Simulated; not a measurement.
A series of calculations on Te32Sn31Zr

## 1. Relaxation

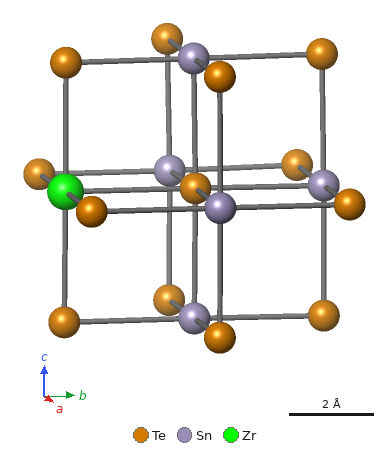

This is the input geometry for a relaxation of a defect cell of composition Te32Sn31Zr (cell charge +2). A ball-and-stick model of the atoms within 5.0 Å of the atom that moves most (axes of the cell of the calculation (origin shifted)), seen slightly off an axis.

Method: DFT, PBEsol, PAW, plane waves.

Settings: plane-wave cutoff 420 eV; k-point mesh 1 × 1 × 1; mesh shifted by (0.25, 0.25, 0.25); no spin polarisation; atoms relaxed in a fixed cell; force threshold 0.03 eV/Å; at most 80 steps.

```xyz
64
Lattice="12.5690 0.0000 0.0000 0.0000 12.5690 0.0000 0.0000 0.0000 12.5690" Properties=species:S:1:pos:R:3 pbc="T T T"
Te    3.1360    0.0281   12.5628
Te    3.0901   12.5585    6.3081
Te    3.1592    6.3144    0.0117
Te    3.1131    6.2859    6.2699
Te    9.4354   12.5581   12.5574
Te    9.4469   12.5649    6.2690
Te    9.4636    6.2865   12.5535
Te    9.4346    6.2937    6.2721
Te    0.0042    3.1104    0.0245
Te   12.5686    3.1865    6.2908
Te    0.0298    9.4445    0.0134
Te   12.5504    9.4182    6.2891
Te    6.3167    3.1398    0.0202
Te    6.2628    3.1639    6.2915
Te    6.2886    9.4073   12.5605
Te    6.2544    9.4533    6.2910
Te   12.5591   12.5543    3.1363
Te   12.5668    0.0089    9.4001
Te    0.0030    6.2779    3.1283
Te   12.5427    6.2908    9.4280
Te    6.3015   12.5665    3.1399
Te    6.2647   12.5286    9.4404
Te    6.2757    6.2593    3.1552
Te    6.2698    6.3033    9.4099
Te    3.1115    3.1476    3.1750
Te    3.1184    3.1245    9.4089
Te    3.1400    9.4388    3.1496
Te    3.1715    9.3843    9.4514
Te    9.4335    3.1096    3.1544
Te    9.4158    3.1519    9.4656
Te    9.4718    9.4028    3.1545
Te    9.3993    9.4180    9.4297
Sn    0.0155   12.5645   12.5553
Sn    0.0027    0.0249    6.2657
Sn   12.5301    6.2617   12.5660
Sn   12.5654    6.2602    6.2936
Sn    6.2990    0.0009    0.0093
Sn    6.2824   12.5673    6.2729
Sn    6.2666    6.2538    0.0128
Sn    3.1274    3.1644    0.0330
Sn    3.1311    3.1605    6.2833
Sn    3.1547    9.4132   12.5569
Sn    3.1440    9.4509    6.2690
Sn    9.3892    3.1350    0.0109
Sn    9.4205    3.1292    6.2996
Sn    9.4251    9.4340    0.0219
Sn    9.4168    9.4243    6.2704
Sn    3.1119    0.0095    3.1667
Sn    3.1366    0.0003    9.4005
Sn    3.1683    6.2822    3.1385
Sn    3.1601    6.3067    9.4228
Sn    9.4408    0.0135    3.1266
Sn    9.4366   12.5366    9.4280
Sn    9.4108    6.2915    3.1450
Sn    9.4388    6.3040    9.4196
Sn    0.0447    3.1542    3.1528
Sn    0.0312    3.1165    9.4549
Sn   12.5634    9.4105    3.1377
Sn   12.5646    9.4503    9.4046
Sn    6.2558    3.1773    3.1583
Sn    6.2793    3.1370    9.4317
Sn    6.2851    9.4199    3.1602
Sn    6.2811    9.4057    9.4232
Zr    6.2972    6.2873    6.3051
```

### What does the optimiser find from here?

After 3 geometry steps the energy has fallen by 0.890 eV per cell of the calculation. Largest force component: 1.2 eV/Å at the start, 0.026 eV/Å at the end. The atom that moves furthest is Te16 (0.23 Å along −b). By element the largest moves are Te 0.23 Å, Sn 0.06 Å, Zr 0.02 Å. The lattice vectors keep their values. Among the contacts that change: Te4–Zr64 3.184 → 2.942 Å, Te16–Zr64 3.166 → 2.943 Å, Te16–Sn38 3.114 → 3.335 Å, Te23–Zr64 3.150 → 2.941 Å. Among the angles between lasting bonds that change: Sn43–Te16–Sn47 179.0° → 172.0°, Sn62–Te16–Sn63 178.2° → 172.0°, Sn47–Te16–Zr64 88.7° → 93.8°. Cost: 5.3 s on 1 × NVIDIA GB200 with 8 threads of Arm Neoverse-V2, peak memory 2.3 GiB.

After the run, drawn alike:

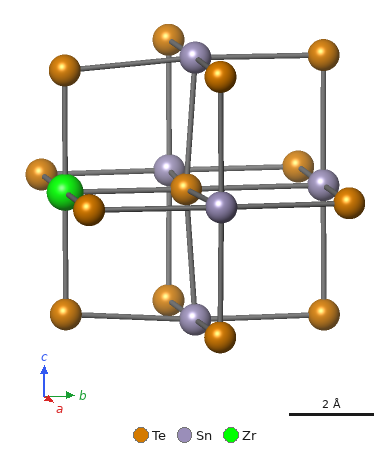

Limits of the set-up: the cell is charged, on a uniform background, and energies carry no finite-size correction.

## 2. Relaxation

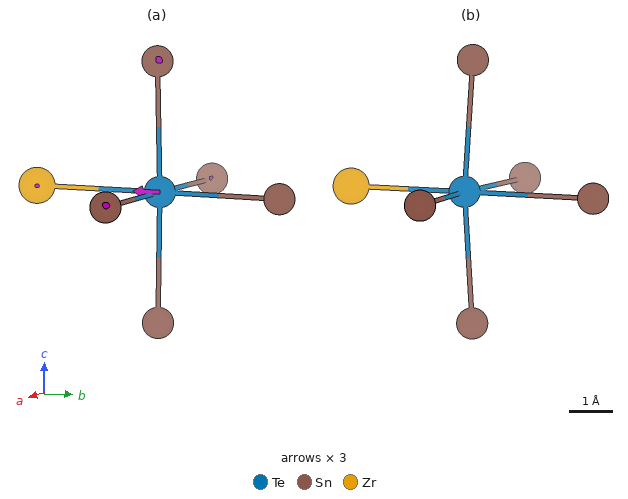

The structure of a defect cell of composition Te32Sn31Zr before (left) and after (right) a relaxation, at one scale. The purple arrows give the displacements, 3 times their true length.

A ball-and-stick model of the atoms within 4.2 Å of the atom that moves most (axes of the cell of the calculation (origin shifted)), seen slightly off an axis.

Theory: DFT, PBEsol, PAW, plane waves. Set-up: plane-wave cutoff 420 eV; k-point mesh 1 × 1 × 1; mesh shifted by (0.25, 0.25, 0.25); no spin polarisation; atoms relaxed in a fixed cell; force threshold 0.03 eV/Å; at most 80 steps.

**Describe what moved and what it gained.**

The largest move is that of a Te atom, 0.23 Å roughly along −b. By element the largest moves are Te 0.23 Å, Sn 0.11 Å, Zr 0.03 Å. The cell doesn't change. Among the contacts that change: Te–Zr 3.166 → 2.945 Å, Sn–Te 3.114 → 3.334 Å, Sn–Te 3.133 → 3.176 Å, Sn–Te 3.110 → 3.149 Å. Bond angles that change, for instance: Sn–Te–Sn 179.0° → 172.3°, Sn–Te–Sn 178.2° → 172.3°, Sn–Te–Zr 88.7° → 94.2°. After 4 geometry steps the energy has fallen by 0.762 eV per cell of the calculation. Largest force component: 1 eV/Å at the start, 0.026 eV/Å at the end. The run took 5.9 s on 1 × NVIDIA GB200 with 8 threads of Arm Neoverse-V2, peak memory 2.3 GiB.

## 3. Defect

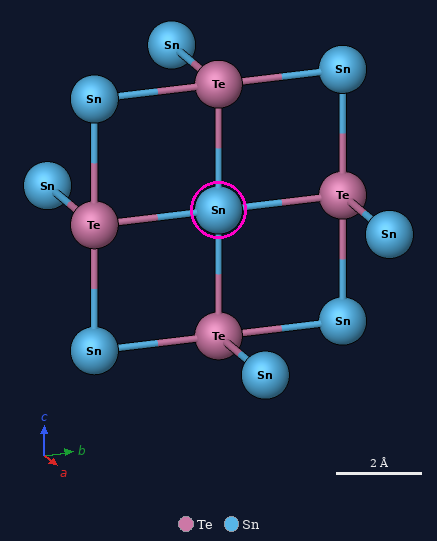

Perfect SnTe. Style: ball-and-stick. Shown: the atoms within 4.6 Å of one point, in a slice 4.2 Å thick across the line of sight, from a free direction.

The calculation used an electronic-structure code, DFT, PBEsol, PAW, plane waves. Settings: plane-wave cutoff 420 eV; k-point mesh 1 × 1 × 1; mesh shifted by (0.25, 0.25, 0.25); no spin polarisation. Fermi-Dirac smearing of 0.01 eV. A uniform background neutralises the charged cell. The axes drawn are those of the host's conventional cell.

A tin atom is replaced by zirconium at the ringed place, in charge state +2. The supercell has 64 sites, and the atoms are relaxed at the host's cell.

How do the neighbours respond?

Answer. In the host the Sn atom has 6 Te at 3.14 Å; the Zr atom ends with 6 Te at 2.93 to 2.94 Å. Of the host's atoms, a tellurium atom moves furthest from its site, by 0.21 Å.

The relaxed defect, seen from the same direction:

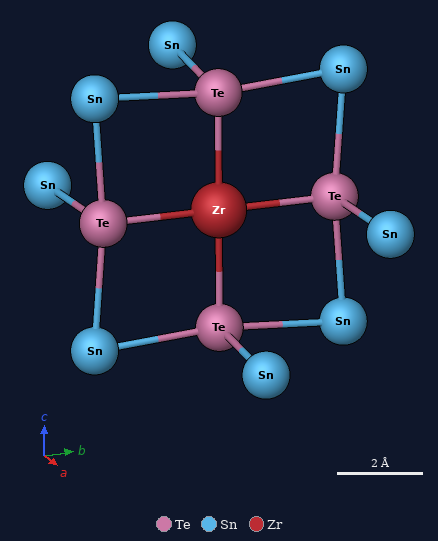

Limits of the set-up: the cell is charged, on a uniform background, and energies carry no finite-size correction.

## 4. Defect

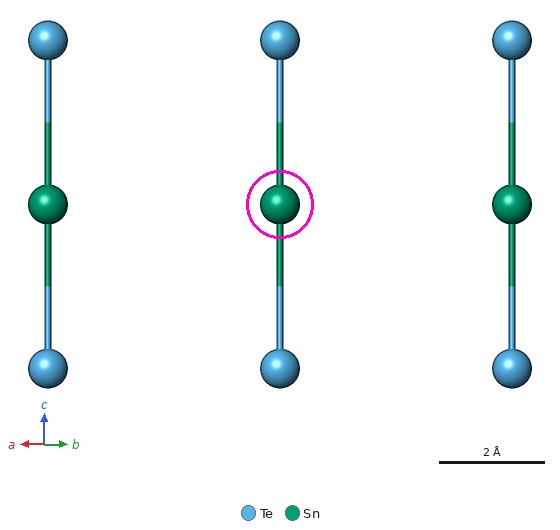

Perfect SnTe. The picture is a ball-and-stick view of the atoms within 6.0 Å of one point, in a slice 4.2 Å thick across the line of sight, seen along [110].

Level of theory: DFT, PBEsol, PAW, plane waves. Set-up: plane-wave cutoff 420 eV; k-point mesh 1 × 1 × 1; mesh shifted by (0.25, 0.25, 0.25); no spin polarisation. Fermi-Dirac smearing of 0.01 eV. The axes drawn are those of the host's conventional cell.

A tin atom is replaced by zirconium at the ringed place, in charge state 0. The supercell has 64 sites, and the atoms are relaxed at the host's cell.

Predict the relaxed surroundings of the defect.

In the host the Sn atom has 6 Te at 3.14 Å; the Zr atom ends with 6 Te at 2.94 Å. Of the host's atoms, a tellurium atom moves furthest from its site, by 0.20 Å.

The relaxed defect, seen from the same direction:

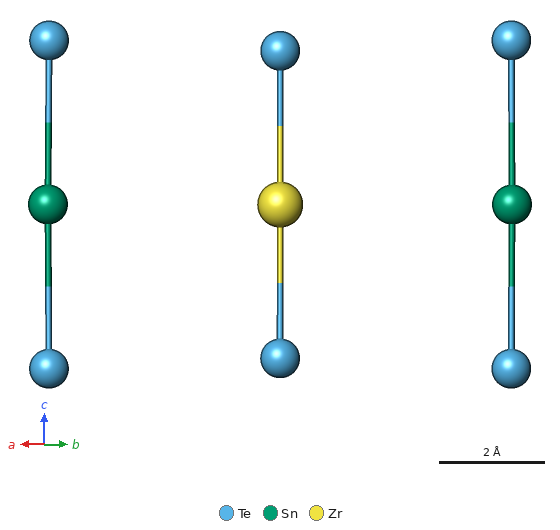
